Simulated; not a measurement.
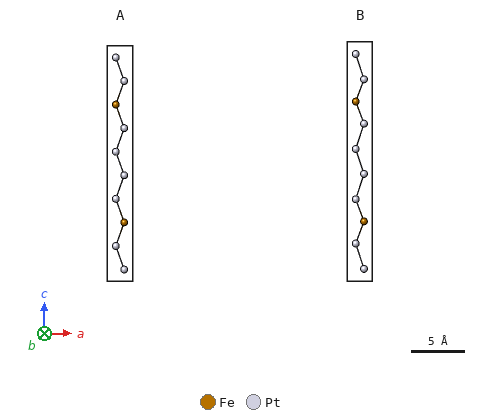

Two geometries of crystalline FePt4 (a generated structure, set up in P6_3/mmc) (coarse preliminary run), drawn at one scale. One is the start of a relaxation, the other its converged end. The picture is a ball-and-stick view of the cell of the calculation, seen along the b axis.

These are results of an electronic-structure code, DFT PBE, scalar-relativistic, plane waves, PAW, not measurements. (plane-wave cutoff 420 eV; k-point mesh 6 × 6 × 1; occupations gaussian; smearing width 0.1 eV; collinear spin; cell and atoms relaxed; force threshold 0.04 eV/Å; at most 70 steps)

Which of the two is the end point?

Answer. Structure B is the relaxed one. The largest moves relative to the cell, 0.18 Å, are those of Pt atoms. Fe stays in place. The volume changes by −0.6 %, with a = b 2.783 → 2.751 Å (−1.2 %), c 22.588 → 22.981 Å (+1.7 %). Near-neighbour distances that change, for instance: Pt–Pt 2.772 → 2.904 Å, Fe–Pt 2.772 → 2.650 Å, Pt–Pt 2.772 → 2.865 Å, Pt–Pt 2.783 → 2.751 Å. The space group stays P6_3/mmc (No. 194). The energy falls by 73.0 meV per atom in 3 accepted moves (4 points after the start). Largest force component: 1.8 eV/Å at the start, 0.0062 eV/Å at the end. The pressure goes from 0.79 to −0.02 GPa. The SCF was repeated once at an unchanged geometry on a basis and grid sized afresh for the cell, which shifted the energy by 0.1 meV per atom at most. The run took 74 s on 4 threads of AMD EPYC (Zen 3), with other jobs on the host, peak memory 0.79 GiB.

Limits of the set-up: the k-point mesh may be coarse for a cell with partly filled bands.
